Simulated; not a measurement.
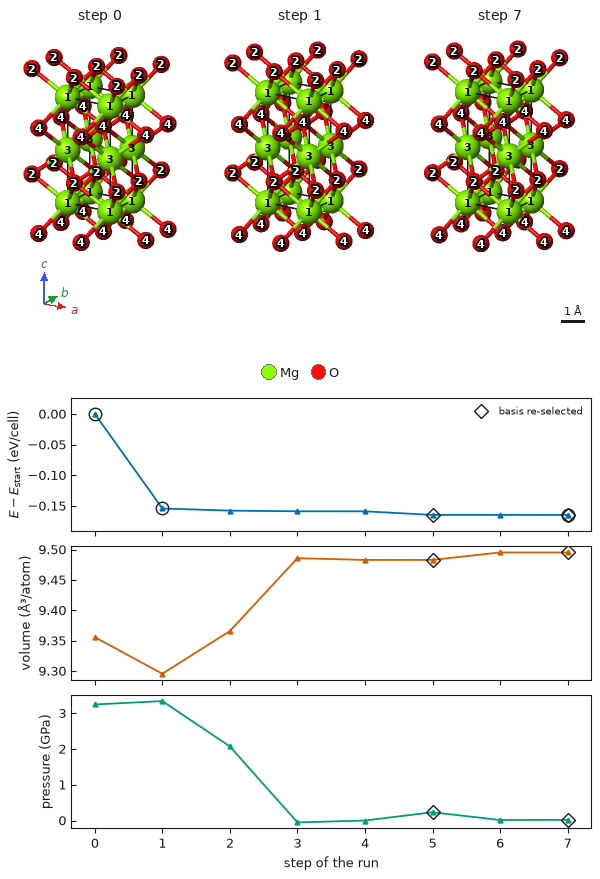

Frames of a relaxation of crystalline MgO (a generated structure, set up in P6_3/mmc), marked on the history of the run. A ball-and-stick model of the cell of the calculation, seen slightly off an axis.

Case: stacking AA.

Computed with DFT PBEsol, scalar-relativistic, plane waves, PAW. Settings: plane-wave cutoff 420 eV; k-point mesh 12 × 12 × 6; occupations gaussian; smearing width 0.02 eV; no spin polarisation; cell and atoms relaxed; force threshold 0.01 eV/Å; at most 45 steps.

What happens along the run?

Answer. The energy falls by 0.165 eV per cell of the calculation in 5 accepted moves (7 points after the start). All forces vanish by symmetry, so only the cell relaxes. Pressure: 3.24 GPa at the start and 0.02 GPa at the end. The SCF was repeated twice at an unchanged geometry on a basis and grid sized afresh for the cell, which shifted the energy by 5.9 meV per cell of the calculation at most. No atom moves by more than 0.005 Å relative to the cell. The drawn cell changes as follows: a = b 2.980 → 2.929 Å (−1.7 %), c 4.866 → 5.112 Å (+5.1 %); the volume changes by +1.5 %. Near-neighbour distances that change, for instance: Mg1–Mg3 2.433 → 2.556 Å, Mg1–O2 2.107 → 2.120 Å. Bond angles that change, for instance: Mg1–O4–Mg3 70.5° → 74.2°, Mg1–O4–Mg1 90.0° → 87.4°, O2–Mg1–O4 90.0° → 92.6°. The space group stays P6_3/mmc (No. 194). Energy changes below include the shifts from bases selected anew. From step 0 to 1: volume −0.6 %, energy −0.154 eV per cell of the calculation. From step 1 to 7: volume +2.1 %, energy −10.7 meV per cell of the calculation.

Run time: the PBEsol cell relaxation behind this (4 atoms in its input) took 51 s on one thread of AMD EPYC (Zen 3), with a peak memory of 0.36 GiB. Command: `dft run input.yaml --threads 1 --pin off --max-ram 2560MiB --backend cpu --events-out ev --progress --plain --runs-dir out`. The host was shared with other jobs. The program was a development build.
